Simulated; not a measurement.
Structure (in its standard cell), the input geometry of an electronic-structure calculation (not necessarily at equilibrium); the starting structure was generated, so it need not be a known form of this composition:

```cif
data_structure
_symmetry_space_group_name_H-M 'P 1'
_symmetry_Int_Tables_number 1
_cell_length_a 4.0782
_cell_length_b 4.0782
_cell_length_c 4.0782
_cell_angle_alpha 90.000
_cell_angle_beta 90.000
_cell_angle_gamma 90.000
_cell_volume 67.83
loop_
_atom_site_label
_atom_site_type_symbol
_atom_site_fract_x
_atom_site_fract_y
_atom_site_fract_z
_atom_site_occupancy
Y1 Y 0.00000 0.00000 0.00000 1
Y2 Y 0.50000 0.50000 0.50000 1
```

Predict the [210] zone-axis pattern (200 kV, kinematic, B = 0.5 Å²).

The spots form a centred rectangular net whose two shortest vectors correspond to d = 2.04 Å and 1.66 Å, 65.9° apart. They are 0 0 2 and 1 -2 1. The pattern has symmetry 2mm. The lattice centring (I) removes all reflections that break h + k + l = 2n.

Strongest reflections with d > 0.80 Å, one of each family (|F|² from tabulated Gaussian fits of the electron scattering factors, times a small damping for the curvature of the Ewald sphere):

| hkl | d (Å) | I (strongest = 100) |
| --- | --- | --- |
| 0 0 2 | 2.039 | 100 |
| 1 -2 1 | 1.665 | 64 |
| 1 -2 3 | 1.090 | 20 |
| 0 0 4 | 1.020 | 16 |
| 2 -4 0 | 0.912 | 11 |
| 2 -4 2 | 0.832 | 8 |

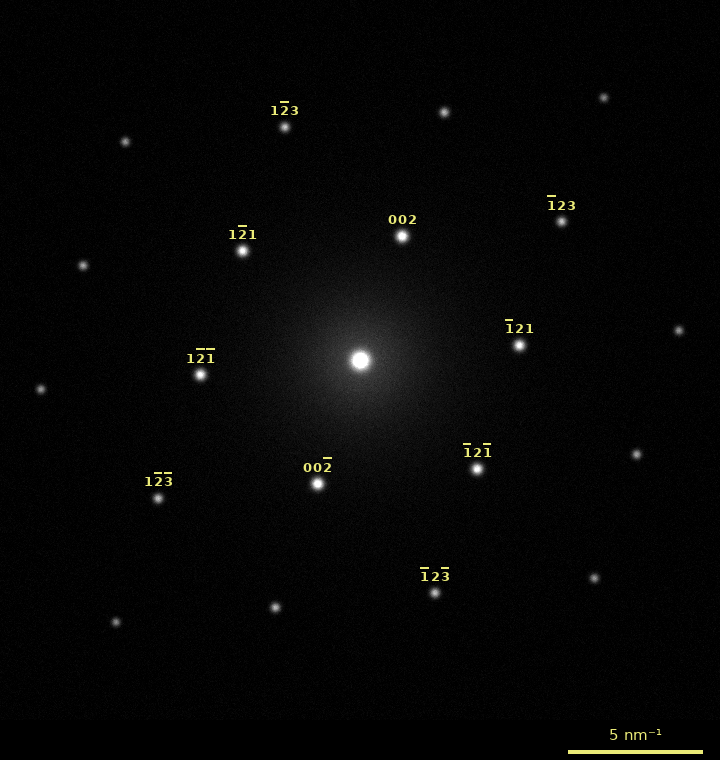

Calculated pattern, seen from the source side with [210] pointing towards the source.

Time and hardware: a run of the calculation behind this took 11 s of wall time on 2 threads of Arm Neoverse V2, with a peak memory of 0.47 GiB. Command: `dft run input.yaml --threads 2 --pin off --max-ram 6144MiB --backend cpu --events-out ev --progress --plain --runs-dir out`. The host was shared, so the time is rough. The program was a development build.
